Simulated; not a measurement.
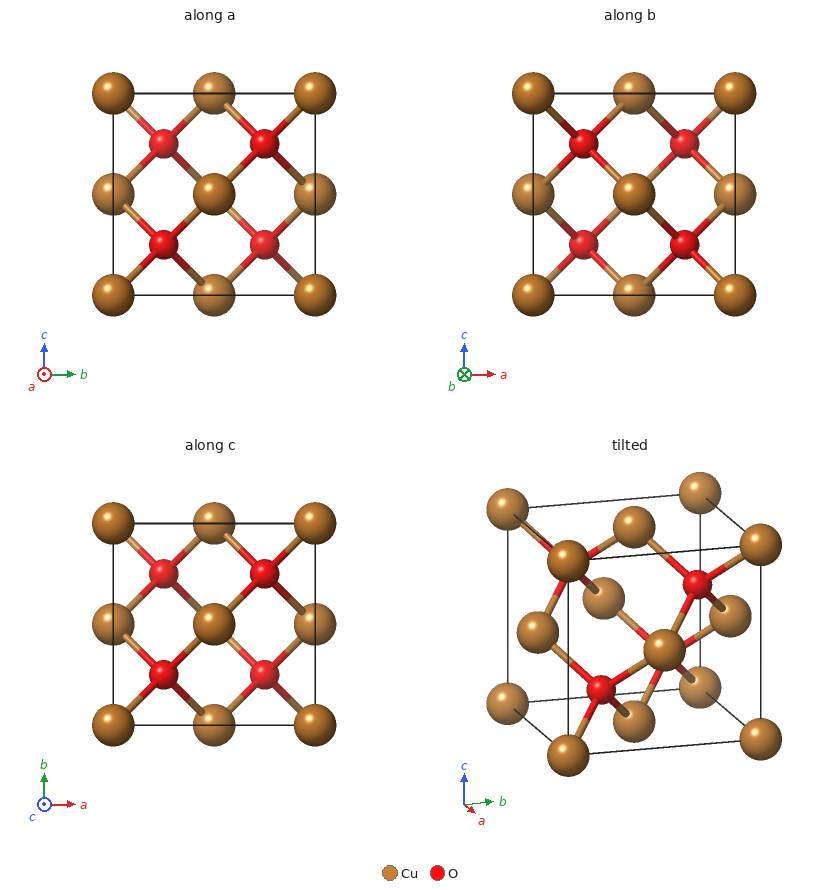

The image is a ball-and-stick drawing of a crystal, viewed along the a axis, along the b axis, along the c axis and slightly off an axis. The box is the conventional unit cell; atoms on or close to its faces, edges and corners are drawn wherever they repeat.

Lattice parameters: a = 4.5428 Å, b = 4.5428 Å, c = 4.5428 Å, α = 90.000°, β = 90.000°, γ = 90.000°.

Transcribe the picture into a CIF with its space group and independent sites.

```cif
data_structure
_symmetry_space_group_name_H-M 'F -4 3 m'
_symmetry_Int_Tables_number 216
_cell_length_a 4.5428
_cell_length_b 4.5428
_cell_length_c 4.5428
_cell_angle_alpha 90.000
_cell_angle_beta 90.000
_cell_angle_gamma 90.000
_cell_volume 93.75
loop_
_atom_site_label
_atom_site_type_symbol
_atom_site_symmetry_multiplicity
_atom_site_Wyckoff_symbol
_atom_site_fract_x
_atom_site_fract_y
_atom_site_fract_z
_atom_site_occupancy
Cu1 Cu 4 a 0.0000 0.0000 0.0000 1
O1 O 4 d 0.2500 0.2500 0.7500 1
```

Where the cell comes from: a generated cell, made by putting these elements into a known structure type (the compound may or may not exist in this form). No relaxation was applied. An electronic-structure calculation with the program was run on it.

At this level of theory the cell isn't at rest (stretched, at -6 GPa), so its distances can differ from those at equilibrium, the more so the softer the solid.

Time and hardware: the run behind this (4 atoms in its input) needed 78 s of wall time on one thread (processor not recorded). The program was a development build.
